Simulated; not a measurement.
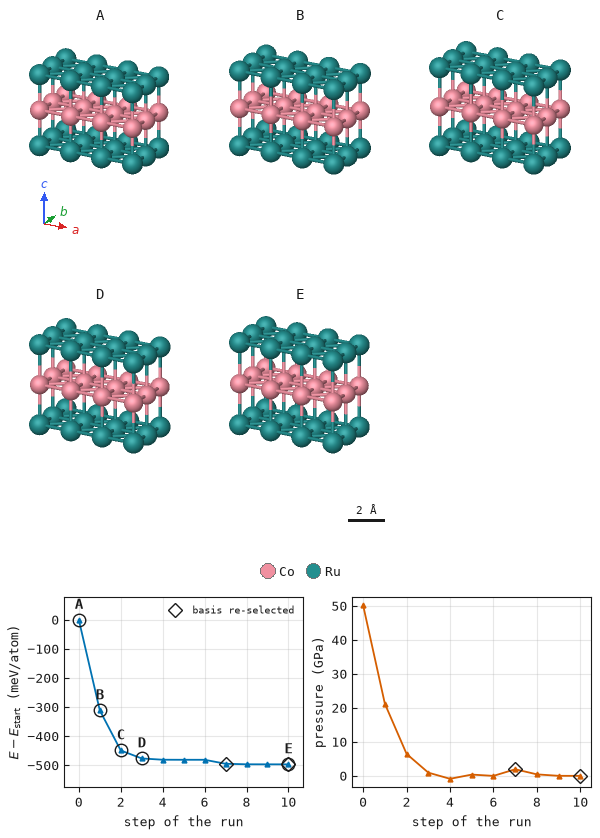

Frames of a relaxation of crystalline CoRu (a generated structure, set up in P6/mmm) (coarse preliminary run), marked on the history of the run. A ball-and-stick model of the cell of the calculation, repeated 3 × 2 × 1 with one cell outlined, seen slightly off an axis.

These are results of DFT PBE, scalar-relativistic, plane waves, PAW, not measurements.

Input
```yaml
crystal:
  lattice:
    - [2.57352311, 0.0, 0.0]
    - [-1.28676155, 2.22873639, 0.0]
    - [0.0, 0.0, 4.11286679]
  atoms:
    - { symbol: Co, position: [0.0, 0.0, 0.5], spin: 3.0 }
    - { symbol: Ru, position: [0.0, 0.0, 0.0] }
basis:
  ecutwfc: 420
kpoints:
  mp_grid: { grid: [6, 6, 4] }
hamiltonian:
  xc: pbe
scf:
  occupations: { method: gaussian, width: 0.1 }
  lower_state_search: "off"
output:
  forces: true
  stress: true
  eigenvalues: true
  populations: true
magnetization:
  spin_polarized: true
relax:
  adjacent_minimum: "off"
  f_tol: 0.04
  max_steps: 70
  cell: { stress_tol: 0.4 }
```

Launched with:
```bash
dft run input.yaml --threads 1 --pin off --max-ram 2560MiB --backend cpu --events-out ev --progress --plain --runs-dir out
```

> Describe the path.

Over 8 accepted moves (10 points after the start) the energy falls by 496 meV per atom. All forces vanish by symmetry, so only the cell relaxes. The pressure goes from 50.18 to 0.02 GPa. At 2 points the geometry stayed and the basis and grid were re-selected for the new cell (energy shift of 13.7 meV per atom at most each time). No atom moves by more than 0.005 Å relative to the cell. The volume changes by +16.3 %, with a = b 2.574 → 2.583 Å (+0.4 %), c 4.113 → 4.749 Å (+15.5 %). Some distances before and after: Co1–Ru2 2.056 → 2.375 Å, Ru2–Ru2 2.574 → 2.583 Å, Co1–Co1 2.574 → 2.583 Å. The space group stays P6/mmm (No. 191). The run took 18 s on 1 thread of Intel(R) Xeon(R) Platinum 8488C (Sapphire Rapids), on a shared host, peak memory 0.36 GiB. Energy changes below include the shifts from bases selected anew. From step 0 to 1: volume +7.9 %, energy −311 meV per atom. From step 1 to 2: volume +4.6 %, energy −138 meV per atom. From step 2 to 3: volume +2.0 %, energy −27.4 meV per atom. From step 3 to 10: volume +1.0 %, energy −20.3 meV per atom.

Limits of the set-up: the k-point mesh may be coarse for a cell with partly filled bands.
